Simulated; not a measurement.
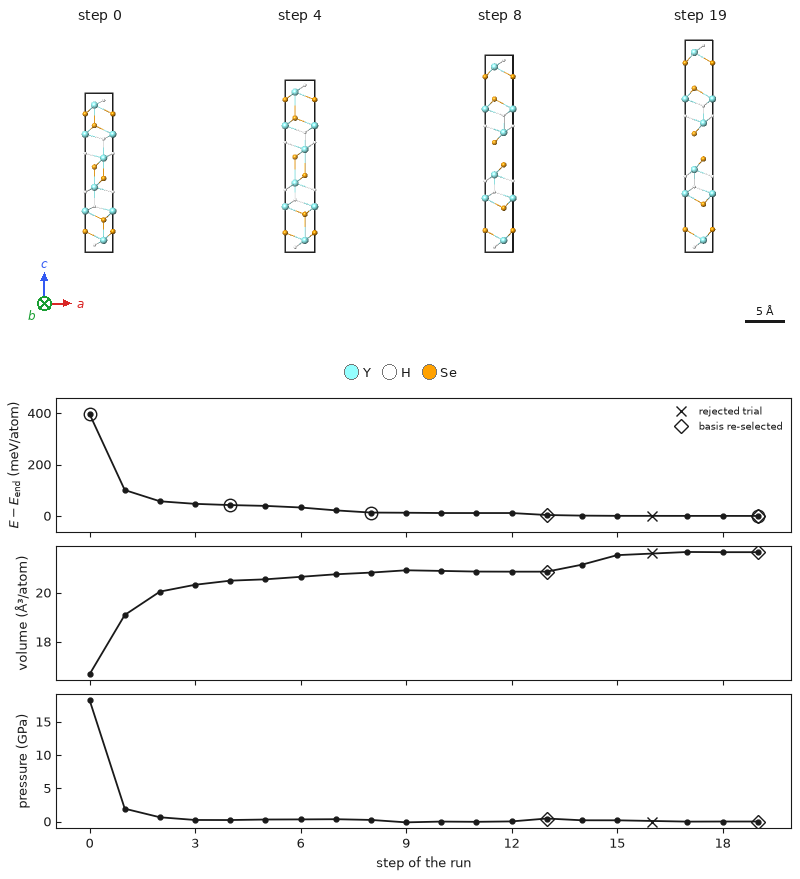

Frames of a relaxation of solid YHSe (built on the YOF-166 type type), marked on the history of the run. Style: ball-and-stick. Shown: the conventional cell (3 times the calculation's cell), along the b axis. Lengths and directions refer to the drawn axes.

The calculation used an electronic-structure code, DFT, PBEsol, plane waves, PAW.

The input:
```yaml
crystal:
  lattice:
    - [2.05713763, 1.18768897, 6.82510156]
    - [-2.05713763, 1.18768897, 6.82510156]
    - [0.0, -2.37537793, 6.82510156]
  atoms:
    - { symbol: "Y", position: [0.74157135, 0.74157135, 0.74157135] }
    - { symbol: "Y", position: [0.25842865, 0.25842865, 0.25842865] }
    - { symbol: H, position: [0.62116735, 0.62116735, 0.62116735] }
    - { symbol: H, position: [0.37883265, 0.37883265, 0.37883265] }
    - { symbol: Se, position: [0.13052214, 0.13052214, 0.13052214] }
    - { symbol: Se, position: [0.86947786, 0.86947786, 0.86947786] }
kpoints:
  mp_grid: { grid: [6, 6, 6] }
hamiltonian:
  xc: pbesol
scf:
  occupations: { method: fermi_dirac, width: 0.03 }
relax:
  f_tol: 0.01
  cell: {}
  max_steps: 120
output:
  write_density: true
  write_potential: true
  elf: true
  volumetric_format: npy
```

Run as
```bash
dft run input.yaml --threads 2 --pin off --max-ram 2211MiB --backend cpu --events-out ev --progress --plain --runs-dir out
```

**Describe the path.**

The largest moves relative to the cell, 0.64 Å, are those of Se5 and Se6. Se5 goes along −c. By element the largest moves are Se 0.64 Å, H 0.59 Å, Y 0.49 Å. The drawn cell changes as follows: a = b 4.114 → 4.062 Å (−1.3 %), c 20.475 → 27.274 Å (+33.2 %); the volume changes by +29.9 %. Some distances before and after: Y1–Se6 2.619 → 4.620 Å, Se5–Se6 2.799 → 4.013 Å, Y1–H3 2.465 → 2.209 Å, Y1–Se5 2.634 → 2.713 Å. Bonds break, among them: Y1–Se6 (2.62 → 4.62 Å), Y2–Se5 (2.62 → 4.62 Å). Among the angles between lasting bonds that change: Y1–H3–Y2 104.2° → 111.0°, Y2–H3–Y2 114.2° → 107.9°, Y1–Se5–Y1 102.7° → 96.9°. The space group stays R-3m (No. 166). After 16 accepted moves (19 points after the start) the energy has fallen by 396 meV per atom. The largest force component goes from 2.6 to 0.00041 eV/Å. The pressure goes from 18.26 to 0.00 GPa. The line search rejected the trial step at point 16 of the run, counted from 0. The SCF was repeated twice at an unchanged geometry on a basis and grid sized afresh for the cell, which shifted the energy by 7.7 meV per atom at most. From step 0 to 4: Se atoms move most (0.39 Å), volume +22.9 %, energy −354 meV per atom. From step 4 to 8: Y atoms move most (0.24 Å), volume +1.6 %, energy −29.2 meV per atom. From step 8 to 19: H and Se atoms move most (0.08 Å), volume +4.0 %, energy −13.1 meV per atom.

```tsv
step	E − E(0), meV/atom	largest force component, eV/Å	pressure, GPa	volume, Å³/atom	note
0	0.00	2.5821	18.26	16.675	
1	-295.70	0.9690	1.93	19.093	
2	-339.45	0.5967	0.64	20.045	
3	-349.40	0.2896	0.23	20.324	
4	-354.17	0.1346	0.22	20.491	
5	-357.36	0.1726	0.30	20.546	
6	-363.58	0.2490	0.32	20.648	
7	-374.81	0.2098	0.35	20.752	
8	-383.35	0.0996	0.24	20.821	
9	-384.03	0.0817	-0.12	20.915	
10	-385.11	0.0215	-0.01	20.889	
11	-385.15	0.0125	-0.04	20.862	
12	-385.16	0.0029	0.02	20.859	
13	-392.84	0.0185	0.45	20.859	same geometry, new basis
14	-395.20	0.0407	0.19	21.144	
15	-396.09	0.0753	0.18	21.532	
16	-396.03	0.0388	-0.07	21.639	rejected
17	-396.28	0.0135	-0.01	21.662	
18	-396.29	0.0003	0.00	21.654	
19	-396.50	0.0004	0.00	21.654	same geometry, new basis
```

Cost: the PBEsol relaxation behind this (6 atoms in its input) needed 68 s (wall time) on 2 threads of Arm Neoverse V2, with a peak memory of 0.48 GiB. The host was shared with other jobs. The program was a development build.
